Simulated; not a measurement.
Li: band-structure calculation

The run: band-structure calculation of Li (P6₃/mmc, 2 atoms in the cell). Method and program: DFT, PBEsol, PAW with the program's default frozen-core files, scalar-relativistic, no spin polarisation.

It belongs to a series of runs on one base structure; here: volume scaled by 0.43, PAW files. Figures and captions count atoms from 1; the log counts them from 0 in places.

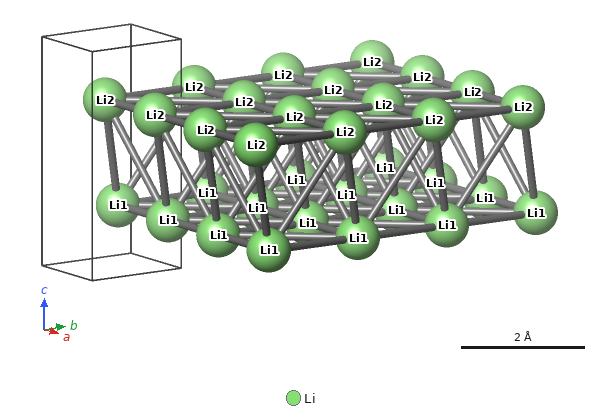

Figure 1. The input geometry (ball-and-stick view of the cell of the calculation, repeated 4 × 4 × 1, seen slightly off an axis; atoms are numbered from 1 in the order of the input). An atom can appear more than once, as a periodic image.

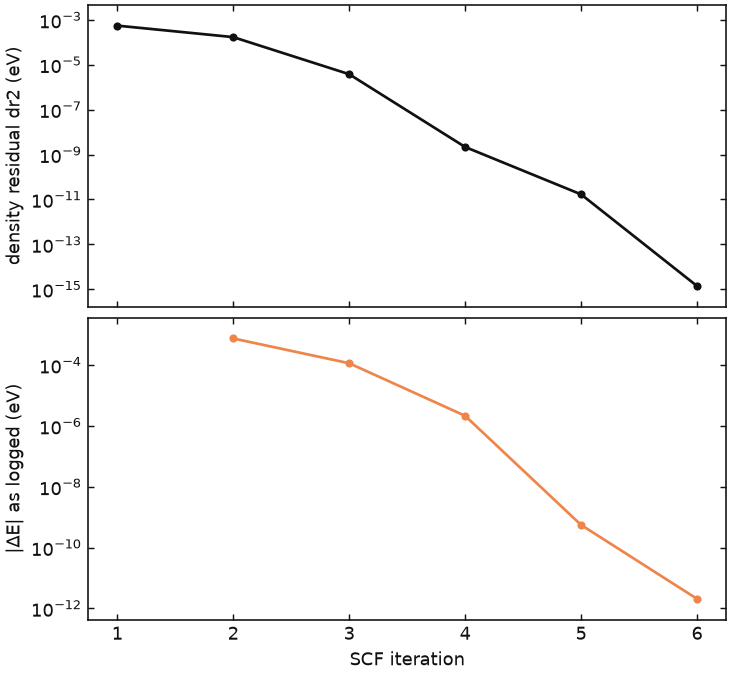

Figure 2. Convergence of the self-consistent field: density residual dr2 and size of the energy change against the SCF iteration. The residual falls at every step.

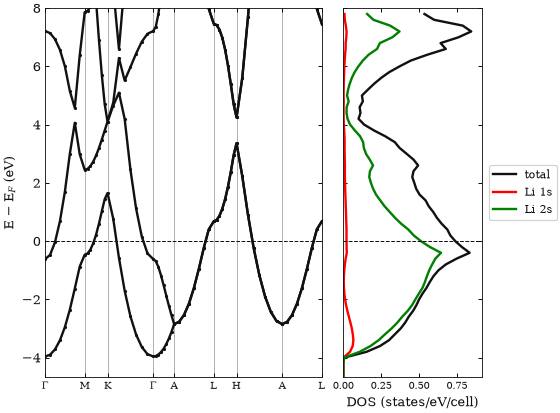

Figure 3. Band structure along Γ–M–K–Γ–A–L–H–A–L and density of states (projected on Löwdin-orthogonalised atomic shells), with energies from the Fermi level. Bands cross the Fermi level: a metal at this level of theory.

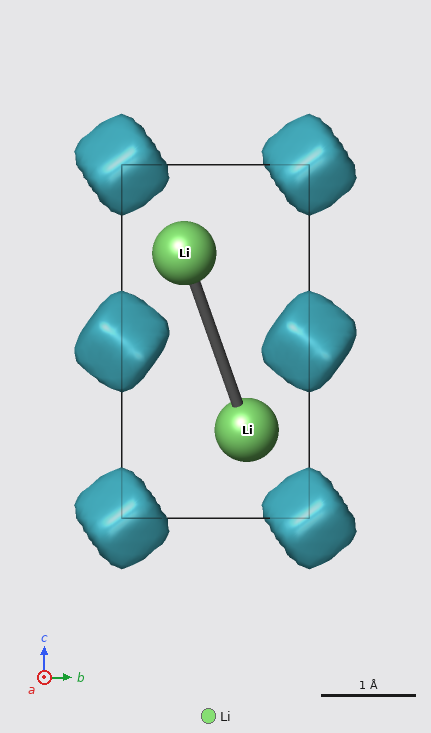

Figure 4. Isosurface of the electron localisation function at 0.75 (cyan), seen along the a axis. Only the valence region is drawn (cores and ρ < 0.01 e/Å³ removed). Sticks mark near contacts. The outline is the cell set on symmetry axes. Profiles from the grid: Li–Li (2.31 Å): the ELF is about 0.40 at the midpoint, as expected for metallic bonding. The plotted fields are those of the smooth pseudo-waves, so they aren't physical inside the PAW spheres.

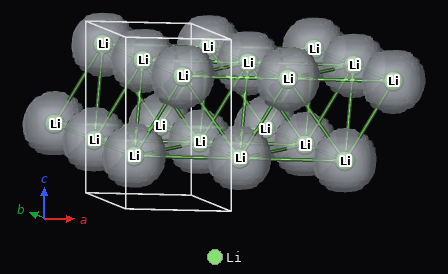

Figure 5. Isosurface of the valence charge density (pseudo) at 0.2 e/Å³ (grey), seen slightly off an axis. Sticks mark near contacts. The outline is the cell set on symmetry axes. At this value the density breaks into separate islands; it holds about 65 % of the electrons treated as valence (semicore included). It is pinched off along the Li–Li (2.31 Å) contacts. On the grid the lowest density along these lines, outside the cores, is 0.13 e/Å³ (Li–Li, 2.31 Å).

The input that produced these results follows, with the program's output.

The input:
```yaml
crystal:
  lattice:
    - [2.307795641, 0.0, 0.0]
    - [-1.1538978205, 1.9986096519, 0.0]
    - [0.0, 0.0, 3.7727182542]
  atoms:
    - { symbol: Li, position: [0.3333333333, 0.6666666667, 0.25] }
    - { symbol: Li, position: [0.6666666667, 0.3333333333, 0.75] }
kpoints:
  mp_grid: { grid: [14, 14, 8] }
  band_path:
    path:
      - [0.0, 0.0, 0.0]
      - [0.5, 0.0, 0.0]
      - [0.3333333333, 0.3333333333, 0.0]
      - [0.0, 0.0, 0.0]
      - [0.0, 0.0, 0.5]
      - [0.5, 0.0, 0.5]
      - [0.3333333333, 0.3333333333, 0.5]
      - [0.0, 0.0, 0.5]
      - [0.5, 0.0, 0.5]
    npoints: 8
scf:
  occupations: { method: fermi_dirac, width: 0.1 }
hamiltonian:
  xc: pbesol
  pseudopotentials: { kind: paw }
output:
  forces: true
  stress: true
  eigenvalues: true
  populations: true
  dos: { projected: true, de: 0.2, e_range: [-14, 8] }
  write_density: true
  write_potential: true
  elf: true
  volumetric_format: npy
```

Launch command:
```bash
dft run input.yaml --threads 1 --pin off --max-ram 2048MiB --backend cpu --events-out ev --progress --plain --runs-dir out
```

The program's output:
```
Engine: dft, x86_64-unknown-linux-gnu
Pseudopotentials: kind: paw
Pseudopotential: Li, paw, valence charge 3, recommended cutoff 420 eV (normal), Li.paw
Functional definition: PBEsol
  exchange = pbesol_x
  correlation = pbesol_c
Crystal: 2 atoms, lattice volume = 17.401 Å³
Basis set: ecut = 420 eV, 337 PW (Γ), exchange–correlation on 32×32×54 points (8 copies of the dense FFT grid, shifted against one another)
Bands: 7, of which v1, the nominal top of the filled ones, is band 3 counted from 1 (2 counted from 0)
Symmetry: 24 space group operations
Space group: P63/mmc (ITA 194), of the structure as read, at distance tolerance 2.6e-5 Å
k-points: 120 of 1568
Non-local potential: Li, projectors of the file, l = 0: 3, l = 1: 2, l = 2: 1
PAW form: soft (Blöchl's): semilocal exchange-correlation on the pseudo side does not see the compensation charge
PAW one-centre angular grid: Li, 110 points (default); XC on 64 Gauss nodes
Initial density: superposition of atomic densities (neutral atoms: chi_scale 0, normalization atom), corrected by the library's trained network
Initial wavefunctions: pseudopotential atomic-orbital guess
Functional: x = pbesol(κ = 0.804, μ = 0.12345679012345678), c = pbesol(β = 0.046)
SCF iter   1: F=—  HF=-404.217726 eV  |F-HF|=—  |Δ(HF+E_count)|=         —  Δρ=2.59e-3  dr2=5.55e-4  ethr=1.77e-3  ⟨swp⟩=4.9  Hψ=5936  notcnv=0
preconditioner: auto → none  [metal: Δε(μ)=0.090 eV  Ē_g=10.458 eV  σ=0.100 eV  W_gap=0.22  n_scr=2 (ndim 8)  ℏωp=12.6 eV  f_vac=0.000  D(μ)=0.71/eV (n_scr^D=2)  sad-step TF]
SCF iter   2: F=—  HF=-404.216968 eV  |F-HF|=—  |Δ(HF+E_count)|=   7.58e-4  Δρ=1.35e-3  dr2=1.71e-4  ethr=9.24e-6  ⟨swp⟩=2.3  Hψ=2172  notcnv=0
SCF iter   3: F=—  HF=-404.216853 eV  |F-HF|=—  |Δ(HF+E_count)|=   1.16e-4  Δρ=1.83e-4  dr2=3.81e-6  ethr=2.84e-6  ⟨swp⟩=2.1  Hψ=1154  notcnv=0
SCF iter   4: F=—  HF=-404.216855 eV  |F-HF|=—  |Δ(HF+E_count)|=   2.16e-6  Δρ=4.04e-6  dr2=2.18e-9  ethr=6.34e-8  ⟨swp⟩=1.0  Hψ=839  notcnv=0
iter 5 did not close the SCF: its close was put off for the readings that it lacked (scf_convergence_deferred on its scf_iter line)
SCF iter   5: F=-404.216855 eV  HF=-404.216855 eV  |F-HF|=1.65e-12  |Δ(HF+E_count)|=  5.55e-10  Δρ=3.76e-7  dr2=1.69e-11  ethr=3.63e-11  ⟨swp⟩=1.9  Hψ=999  notcnv=0
SCF iter   6: F=-404.216855 eV  HF=-404.216855 eV  |F-HF|=1.14e-13  |Δ(HF+E_count)|=  2.05e-12  Δρ=6.46e-9  dr2=1.40e-15  ethr=1.00e-12  ⟨swp⟩=3.0  Hψ=2808  notcnv=0
SCF 1 converged in 6 iterations: F = -404.216855 eV  dr2 = 1.40e-15
  greatest PAW one-centre occupation: 1.000 electrons in one spin orbital (limit 2), on the Li atom at site 1 (counted from 0), in its partial waves of l = 0
NSCF: frozen V_eff on 65 k-points
SCF converged after 6 iterations
Free energy (F): -404.216855 eV
Harris-Foulkes:  -404.216855 eV  (|F-HF|=1.14e-13)
Internal energy: -404.193134 eV  (E = F + TS)
E sigma→0 (E₀):  -404.204995 eV
Entropy (-TS):   -0.023720 eV (-11.860 meV/atom)
Fermi energy:    4.976640 eV
--- Per-component energies (eV) ---
  E_band       = -152.494514
  E_kinetic    = 51.033670
  E_local      = -206.032867  (includes V_loc(G=0)·N_el)
  E_nonlocal   = -65.070971
  E_hartree    = 60.322763
  E_xc         = -23.046301
  E_vxc        = -29.976512  (∫ρ·V_xc dr)
  E_paw        = -39.415325  (= ΣΔE_a)
  E_vpaw       = -23.093430  (= ΣTr[D̂ρ^β])
  E_aug_tail   = 0.000070  (compensation charges beyond the density's cutoff)
  E_ewald      = -181.984174
  E_smearing   = -0.023720  (= −TS)
  E_closure    = -0.000000  (closes the sum)
  Σ components = -404.216855   (vs F -404.216855, Δ=0.00e0)
--- Forces (eV/Å), atoms counted from 1 ---
  atom   1  Li    -0.00000000    -0.00000000     0.00000000
  atom   2  Li    -0.00000000     0.00000000     0.00000000
  max |Σ_I F_I| component: 2.78e-17 eV/Å
--- Stress (GPa, compression-positive) ---
       47.046932       0.000000       0.000000
        0.000000      47.046932       0.000000
        0.000000       0.000000      47.321574
  P = ⅓ Tr σ = 47.1385 GPa (471.385 kbar)
--- Band table (eV; the first three rows and the last of 120) ---
  k-point 0: bands = ["-40.1730", "-39.8139", "1.0159", "4.3602", "12.1911", "27.2822", "27.2822"]
  k-point 1: bands = ["-40.1595", "-39.8277", "1.0833", "4.0865", "12.7854", "27.4122", "27.4122"]
  k-point 2: bands = ["-40.1210", "-39.8671", "1.2879", "3.4557", "14.3699", "25.8599", "27.7905"]
  k-point 119: bands = ["-39.7321", "-39.7321", "7.8520", "7.8520", "9.7678", "9.7678", "18.2836"]
--- Löwdin populations: 2 sites ---
  site symbol       q [e]
     0     Li      2.9178
     1     Li      2.9178
  spilling = 0.027386 (of n_electrons = 6.000000)
```

File dos.tsv:
```
# E-E_F[eV]	g_bin_mean(E)[states/eV]	N(E)
# format = dft-dos/2
# fermi_ev = 4.976640
# fermi_mp_grid = 14 14 8
# fermi_mp_shift = 0 0 0
# tetrahedron_fermi_ev = 4.978976
# g_bin_mean(E): the states in a bin one row spacing wide, centred on E, divided by that spacing. States that the method places at a single energy (under output.dos.method: tetrahedron, those of a tetrahedron whose four corners have one energy) are counted whole in the row whose bin holds that energy (on the edge of two bins, in the lower row). The sum of g_bin_mean over a run of rows, times the row spacing, is the number of states from half a spacing under the first of them to half a spacing over the last (a plain sum, not the trapezoid rule).
-14.000000	0.000000e0	4.000000e0
-13.800000	0.000000e0	4.000000e0
-13.600000	0.000000e0	4.000000e0
-13.400000	0.000000e0	4.000000e0
-13.200000	0.000000e0	4.000000e0
-13.000000	0.000000e0	4.000000e0
-12.800000	0.000000e0	4.000000e0
-12.600000	0.000000e0	4.000000e0
-12.400000	0.000000e0	4.000000e0
-12.200000	0.000000e0	4.000000e0
-12.000000	0.000000e0	4.000000e0
-11.800000	0.000000e0	4.000000e0
-11.600000	0.000000e0	4.000000e0
-11.400000	0.000000e0	4.000000e0
-11.200000	0.000000e0	4.000000e0
-11.000000	0.000000e0	4.000000e0
-10.800000	0.000000e0	4.000000e0
-10.600000	0.000000e0	4.000000e0
-10.400000	0.000000e0	4.000000e0
-10.200000	0.000000e0	4.000000e0
-10.000000	0.000000e0	4.000000e0
-9.800000	0.000000e0	4.000000e0
-9.600000	0.000000e0	4.000000e0
-9.400000	0.000000e0	4.000000e0
-9.200000	0.000000e0	4.000000e0
-9.000000	0.000000e0	4.000000e0
-8.800000	0.000000e0	4.000000e0
-8.600000	0.000000e0	4.000000e0
-8.400000	0.000000e0	4.000000e0
-8.200000	0.000000e0	4.000000e0
-8.000000	0.000000e0	4.000000e0
-7.800000	0.000000e0	4.000000e0
-7.600000	0.000000e0	4.000000e0
-7.400000	0.000000e0	4.000000e0
-7.200000	0.000000e0	4.000000e0
-7.000000	0.000000e0	4.000000e0
-6.800000	0.000000e0	4.000000e0
-6.600000	0.000000e0	4.000000e0
-6.400000	0.000000e0	4.000000e0
-6.200000	0.000000e0	4.000000e0
-6.000000	0.000000e0	4.000000e0
-5.800000	0.000000e0	4.000000e0
-5.600000	0.000000e0	4.000000e0
-5.400000	0.000000e0	4.000000e0
-5.200000	0.000000e0	4.000000e0
-5.000000	0.000000e0	4.000000e0
-4.800000	0.000000e0	4.000000e0
-4.600000	0.000000e0	4.000000e0
-4.400000	0.000000e0	4.000000e0
-4.200000	0.000000e0	4.000000e0
-4.000000	6.803498e-3	4.000000e0
-3.800000	1.536608e-1	4.013973e0
-3.600000	2.428531e-1	4.055245e0
-3.400000	3.019675e-1	4.109485e0
-3.200000	3.404591e-1	4.174243e0
-3.000000	3.785550e-1	4.245976e0
-2.800000	4.082988e-1	4.325111e0
-2.600000	4.313706e-1	4.409061e0
-2.400000	4.598478e-1	4.497994e0
-2.200000	4.824586e-1	4.592610e0
-2.000000	5.003732e-1	4.690779e0
-1.800000	5.231938e-1	4.793015e0
-1.600000	5.498058e-1	4.900287e0
-1.400000	5.711846e-1	5.012511e0
-1.200000	5.957309e-1	5.129014e0
-1.000000	6.284774e-1	5.251264e0
-0.800000	6.765893e-1	5.381009e0
-0.600000	7.483136e-1	5.523418e0
-0.400000	8.340762e-1	5.686376e0
-0.200000	7.826045e-1	5.846309e0
0.000000	7.391959e-1	5.998273e0
0.200000	7.060568e-1	6.142468e0
0.400000	6.866752e-1	6.281566e0
0.600000	6.489264e-1	6.415415e0
0.800000	6.181637e-1	6.541893e0
1.000000	5.938651e-1	6.663210e0
1.200000	5.637609e-1	6.779065e0
1.400000	5.430954e-1	6.889211e0
1.600000	5.032284e-1	6.994341e0
1.800000	4.811044e-1	7.092467e0
2.000000	4.688380e-1	7.187332e0
2.200000	4.554194e-1	7.279746e0
2.400000	4.632467e-1	7.370386e0
2.600000	4.941013e-1	7.466710e0
2.800000	4.636005e-1	7.564391e0
3.000000	4.180069e-1	7.652329e0
3.200000	3.716541e-1	7.730888e0
3.400000	3.399160e-1	7.801647e0
3.600000	2.771820e-1	7.864796e0
3.800000	2.029075e-1	7.913083e0
4.000000	1.383435e-1	7.946143e0
4.200000	1.005678e-1	7.969484e0
4.400000	1.134142e-1	7.990847e0
4.600000	1.080062e-1	8.012386e0
4.800000	1.291502e-1	8.035609e0
5.000000	1.231566e-1	8.060872e0
5.200000	1.619615e-1	8.088821e0
5.400000	2.026185e-1	8.125228e0
5.600000	2.486482e-1	8.170185e0
5.800000	3.024011e-1	8.224998e0
6.000000	3.712011e-1	8.292081e0
6.200000	4.455436e-1	8.373613e0
6.400000	5.539757e-1	8.471688e0
6.600000	6.767215e-1	8.597307e0
6.800000	6.420741e-1	8.729614e0
7.000000	7.606142e-1	8.866097e0
7.200000	8.444674e-1	9.031695e0
7.400000	7.887997e-1	9.198748e0
7.600000	5.996344e-1	9.335817e0
7.800000	5.357543e-1	9.447682e0
8.000000	5.311560e-1	9.553402e0
```

File populations.tsv:
```
# site	symbol	l	j	q
# orbitals = lowdin
# n_electrons = 6.000000
# spilling = 0.027386
0	Li	0_1S	-	1.938383
0	Li	0_2S	-	0.979459
1	Li	0_1S	-	1.938383
1	Li	0_2S	-	0.979459
```

File rho_z.tsv:
```
# z_ang	rho[e/angstrom^3]
# format = dft-planar-average/11
# lattice	2.307795641	0.000000000	0.000000000
# lattice	-1.153897821	1.998609652	0.000000000
# lattice	0.000000000	0.000000000	3.772718254
# sites	2
# site	3	0.000000000	1.332406435	0.943179564
# site	3	1.153897821	0.666203217	2.829538691
0.000000	1.338316e-1
0.139730	1.341764e-1
0.279461	1.370718e-1
0.419191	1.690341e-1
0.558921	2.966505e-1
0.698652	5.375891e-1
0.838382	7.737317e-1
0.978112	8.332405e-1
1.117842	6.678474e-1
1.257573	4.072063e-1
1.397303	2.169854e-1
1.537033	1.457393e-1
1.676764	1.347275e-1
1.816494	1.339303e-1
1.956224	1.339303e-1
2.095955	1.347275e-1
2.235685	1.457393e-1
2.375415	2.169854e-1
2.515146	4.072063e-1
2.654876	6.678474e-1
2.794606	8.332405e-1
2.934336	7.737317e-1
3.074067	5.375891e-1
3.213797	2.966505e-1
3.353527	1.690341e-1
3.493258	1.370718e-1
3.632988	1.341764e-1
```

Summary:

```json
{"quantity": "outcome", "value": "converged"}
{"quantity": "space group (tolerance 0.01 Å)", "value": "P6₃/mmc (194)"}
{"quantity": "electrons treated", "value": "6"}
{"quantity": "free energy", "value": "−404.2169 eV"}
{"quantity": "Fermi energy", "value": "4.977 eV"}
{"quantity": "pressure", "value": "47.14 GPa"}
{"quantity": "electronic character", "value": "metal"}
{"quantity": "largest force (length of the vector)", "value": "under 0.001 eV/Å"}
{"quantity": "hardware", "value": "1 thread of Intel Xeon @ 2.50GHz (Skylake/Cascade Lake), 32 GiB of memory available, shared host"}
{"quantity": "wall time", "value": "1.7 s"}
{"quantity": "peak memory", "value": "0.33 GiB"}
```

Remarks:

The cell is under a pressure of 47 GPa at this level, so it is not at its volume of zero pressure.
